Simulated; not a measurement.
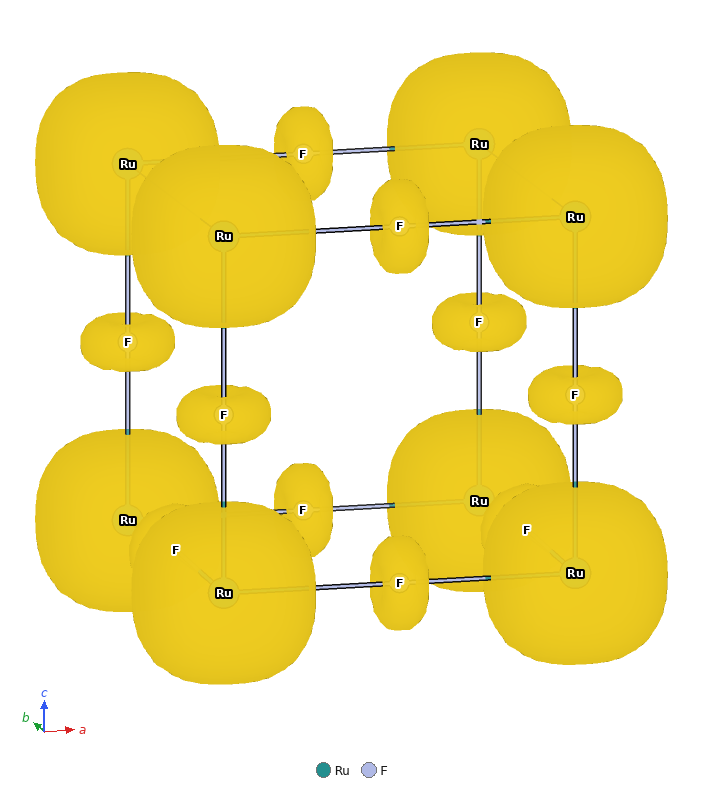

The picture shows: RuF3. Isosurface of the spin density (up minus down) at +0.08 e/Å³ (yellow), seen slightly off an axis. Sticks mark near contacts.

Space group Pmm2; started from the ReO3 prototype, which need not be the ambient phase; changed on purpose from its base cell (atom 3 (F) moved 0.08 A along x); spin-polarised.

Level of theory: DFT PBE, scalar-relativistic, plane waves, PAW.

The density is the valence pseudo-density of a PAW calculation; it isn't the true density close to the nuclei.

Q: Which atoms carry the moments, and with what signs?

A: The largest spin moments sit on Ru: +1.3 μB in one cell of 4 atoms, with smaller moments on other sites: F (up to +0.09 μB): parallel main moments, as the calculation's own cell holds one site of this kind. The cell of the calculation (4 atoms) carries 1.9 μB of net spin moment.

Time and hardware: the PBE single point behind this (4 atoms in its input) needed 32 s of wall time on 2 threads of Arm Neoverse V2, with a peak memory of 0.57 GiB. The host was shared, so the time is rough. The program was a development build.
